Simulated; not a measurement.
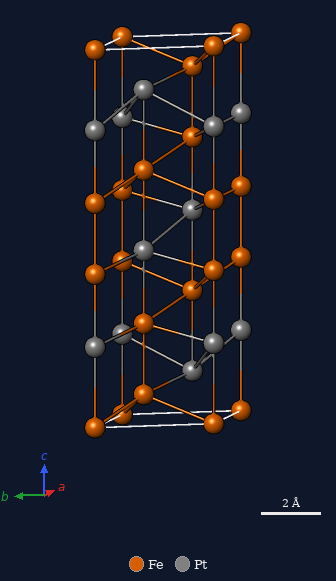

Normal modes of solid Fe₃Pt₂ (a generated structure), at the zone centre. A ball-and-stick model of the conventional cell (3 times the calculation's cell), seen from a free direction. Lengths and directions refer to the drawn axes.

All numbers below come from an electronic-structure code, DFT PBE, scalar-relativistic, plane waves, PAW.

Input file:
```yaml
crystal:
  lattice:
    - [2.1393520558, 1.2351554853, 4.3586468607]
    - [-2.1393520558, 1.2351554853, 4.3586468607]
    - [0.0, -2.4703109707, 4.3586468607]
  atoms:
    - { symbol: Fe, position: [0.0, 0.0, 0.0], spin: 3.15 }
    - { symbol: Fe, position: [0.406030863, 0.406030863, 0.406030863], spin: 3.19 }
    - { symbol: Fe, position: [0.593969137, 0.593969137, 0.593969137], spin: 3.19 }
    - { symbol: Pt, position: [0.7870597768, 0.7870597768, 0.7870597768], spin: 0.47 }
    - { symbol: Pt, position: [0.2129402232, 0.2129402232, 0.2129402232], spin: 0.47 }
basis:
  ecutwfc: 420
kpoints:
  mp_grid: { grid: [12, 12, 12] }
hamiltonian:
  xc: pbe
scf:
  occupations: { method: gaussian, width: 0.2 }
output:
  eigenvalues: true
  populations: true
magnetization:
  spin_polarized: true
phonons:
  method: dfpt
  eigenvectors: true
```

Launched with:
```bash
dft run input.yaml --threads 4 --pin off --max-ram 8192MiB --backend cpu --events-out ev --progress --plain --runs-dir out
```

The frequencies depend somewhat on the k-mesh and the smearing.

Give the spectrum at this point.

Answer. The calculation's cell holds 5 atoms, so there are 12 optical modes, in 8 levels. The optical modes span 2E_g + 2A₁g + 2E_u + 2A₂u. No level is unstable.

| level | symmetry | frequency (cm⁻¹) | activity |
| --- | --- | --- | --- |
| 1 | E_g | 117 | Raman-active |
| 2 | A₁g | 132 | Raman-active |
| 3 | E_u | 159 | infrared-active |
| 4 | A₂u | 175 | infrared-active |
| 5 | A₂u | 200 | infrared-active |
| 6 | E_u | 215 | infrared-active |
| 7 | E_g | 221 | Raman-active |
| 8 | A₁g | 264 | Raman-active |

In this calculation the crystal has no gap, so free carriers would screen its infrared response.

The displacement patterns (one member of each degenerate set), 6 of the levels:

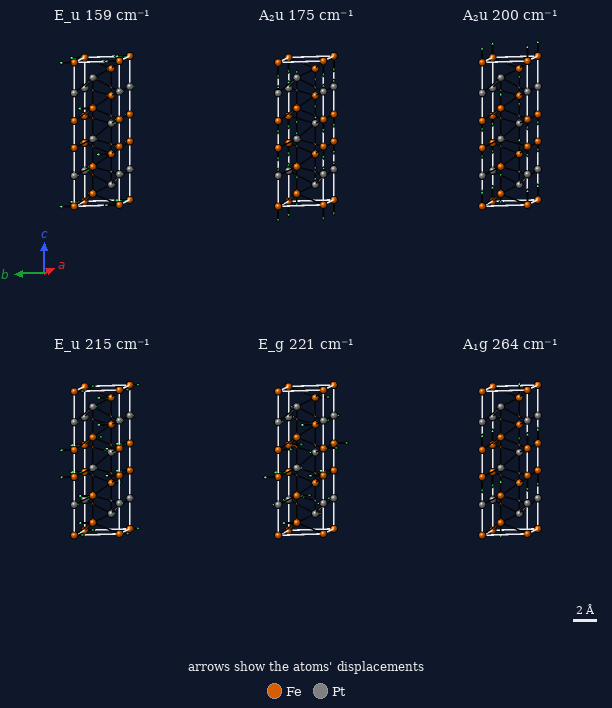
